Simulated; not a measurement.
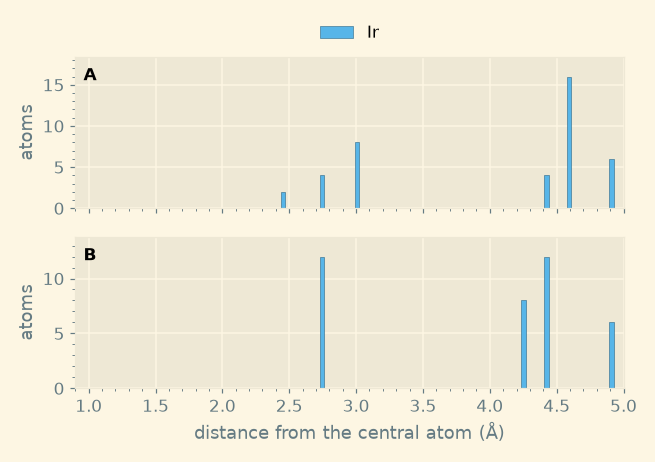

Neighbour shells computed from the structure of Ir: each bar gives the number of atoms of one element at one distance (within 0.03 Å) from a central atom. It is based on the input geometry of an electronic-structure calculation (not necessarily at equilibrium); the starting structure was generated, so it need not be a known form of this composition.

```
a = 4.909 Å, b = 4.909 Å, c = 4.909 Å, α = 90.00°, β = 90.00°, γ = 90.00°
Ir1  0.0000  0.0000  0.0000
Ir2  0.5000  0.5000  0.5000
Ir3  0.2500  0.0000  0.5000
Ir4  0.7500  0.0000  0.5000
Ir5  0.5000  0.2500  0.0000
Ir6  0.5000  0.7500  0.0000
Ir7  0.0000  0.5000  0.2500
Ir8  0.0000  0.5000  0.7500
```

**Which atom of the list is the centre of each panel?**

panel A: Ir3 (or an equivalent site: Ir4, Ir5, Ir6, Ir7, Ir8); panel B: Ir1 (or an equivalent site: Ir2).

**List the closest shells (up to six) of each central atom.**

Panel A: 2 Ir at 2.45 Å, 4 Ir at 2.74 Å, 8 Ir at 3.01 Å, 4 Ir at 4.42 Å, 16 Ir at 4.59 Å, 6 Ir at 4.91 Å
Panel B: 12 Ir at 2.74 Å, 8 Ir at 4.25 Å, 12 Ir at 4.42 Å, 6 Ir at 4.91 Å

Cost: the run behind this (8 atoms in its input) took 8.5 s of wall time on 2 threads (processor not recorded). The program was a development build.
